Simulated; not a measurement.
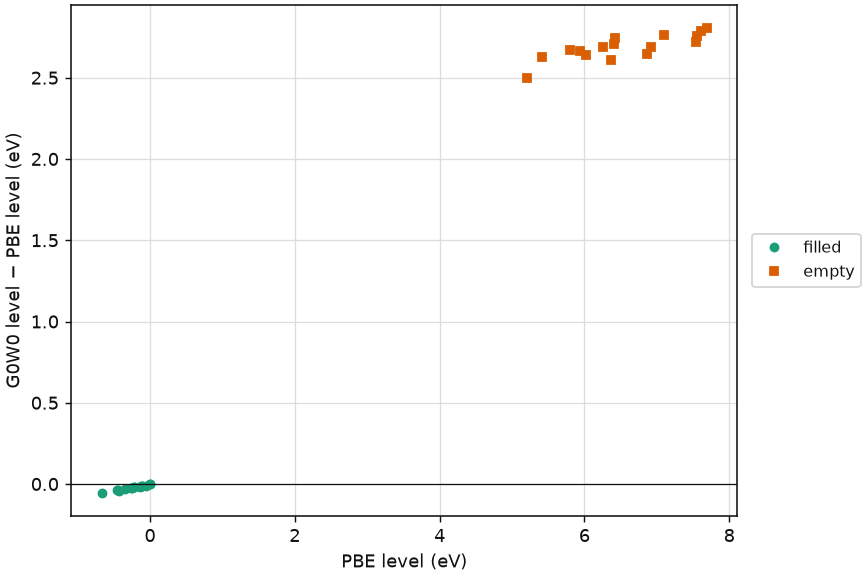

Change of each level from PBE to G0W0 against its PBE energy, both sets counted from their own valence top.

System: CsCl-type CsCl, space group Pm-3m, 2 atoms in the cell, relaxed with r2SCAN; cubic a = 4.141 Å. Starting point: PBE, built-in PAW set, no spin polarisation, no spin-orbit coupling, 4×4×4 k mesh, 420 eV cutoff, fixed occupations. Many-body step: G0W0 with empty bands 755, screening cutoff 260 eV and frequency treatment contour deformation.

> What does G0W0 do to the gap?

Over the k points that were corrected, the smallest gap goes from 5.21 eV in PBE (direct at Γ) to 7.71 eV in G0W0 (direct at Γ), a change of +2.50 eV (+48 %).

> What are the quasiparticle weights at the band edges?

The quasiparticle weight (renormalisation factor) lies between 0.78 and 0.86 for the top filled and first empty levels.

> Is the correction a rigid shift of the empty levels?

Counted from the valence top, the lowest empty level moves by +2.50 eV at Γ, +2.67 eV at M and +2.74 eV at X; over the 8 points that were corrected the shifts run from +2.50 to +2.76 eV: a spread of 0.26 eV on a mean of 2.68 eV, so one scissor shift describes this level only roughly.

```csv
k point,PBE direct gap (eV),G0W0 direct gap (eV)
Γ,5.21,7.71
M,6.00,8.67
X,6.64,9.40
```

Spin-orbit coupling is left out, which matters for Cs. Bands, cutoffs and mesh are finite, so these values aren't at the basis limit.

Cost: the run behind this (2 atoms in its input) took 28 s of wall time on one NVIDIA H100 GPU, with 2 threads of AMD EPYC 7R13 (Zen 3). The host was shared, so the time is rough. The program was a development build.
